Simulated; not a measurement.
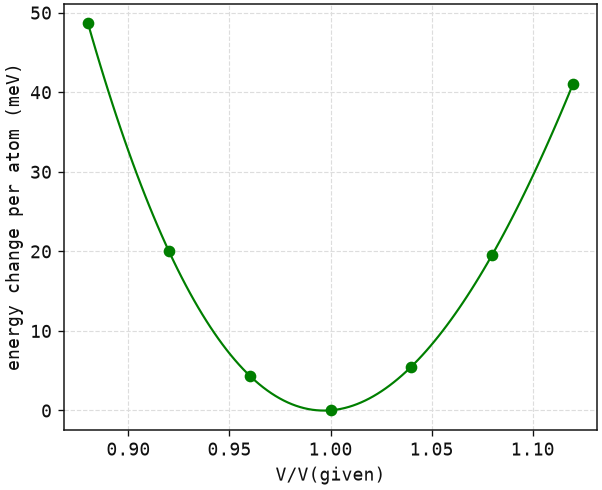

The picture above shows the energy change per atom against V/V(given).

Method: plane-wave DFT, scalar-relativistic PAW made under PBE with cores redone for the functional, no dispersion; the given relaxed cell is scaled uniformly, energy at zero smearing counts from the unscaled cell, pressure at the given Fermi-Dirac smearing is positive in compression. Level: PBEsol, no spin polarisation.

For which of these solids was it computed?
A. La, P6/mmm (No. 191), 34.2 Å³/atom
B. Ir, P6_3/mmc (No. 194), 14.1 Å³/atom
C. Si, Im-3m (No. 229), 14.2 Å³/atom

A, La: energy change per atom from 0.00 meV to 48.63 meV, V0 34.13 Å³/atom, B0 29 GPa. The others give: Si, energy change per atom from 0.00 meV to 83.57 meV, V0 14.27 Å³/atom, B0 102 GPa; Ir, energy change per atom from 0 meV to 307 meV, V0 14.11 Å³/atom, B0 382 GPa.

Cost: 21 timed runs behind this (PBEsol equation of state) took 0.49 to 4.6 s of wall time each (median 1.9 s), on 2 threads of Arm Neoverse V1 (where recorded). Some hosts were shared with other jobs. The program was a development build.
